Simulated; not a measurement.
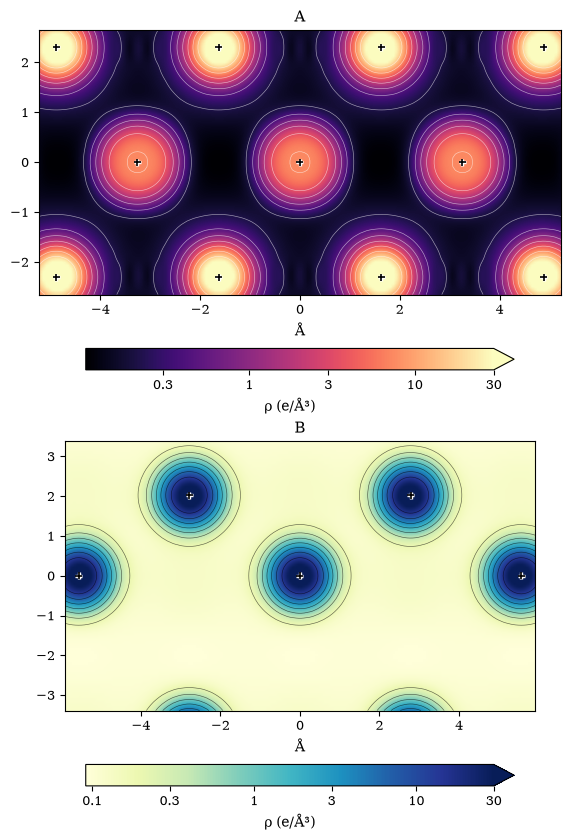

The valence electron density of 2 systems, each on a plane through atoms (crosses mark nuclei in the plane).

Computed with DFT PBE, scalar-relativistic, plane waves, PAW.

System 1: ScCu, the (101̄) plane of the conventional cell. Space group Pm-3m; started from the CsCl prototype; computed without spin polarisation.

System 2: Lu, the (110) plane of the conventional cell. Space group P6₃/mmc; started from the hcp prototype.

```
Lu
1.0
     3.51000    0.00000    0.00000
    -1.75500    3.03975    0.00000
     0.00000    0.00000    5.56335
Lu
2
Direct
  0.33333 0.66667 0.75000
  0.66667 0.33333 0.25000
```

### Which map belongs to which system?

Panel A is system 1, ScCu: the plane holds Sc and Cu. Sc–Cu (2.82 Å): the density is about 0.19 e/Å³ at the midpoint. Panel B is system 2, Lu: the plane holds Lu. Lu–Lu (3.44 Å): ρ is about 0.12 e/Å³ halfway.

Of two timed runs behind this (PBE single point; inputs of 2 atoms), the shorter took 2.4 s of wall time and the longer 7.2 s, on 4 threads of Arm Neoverse V2 or Intel Xeon at 2.7 GHz. The hosts were shared, so the times are rough. The program was a development build.
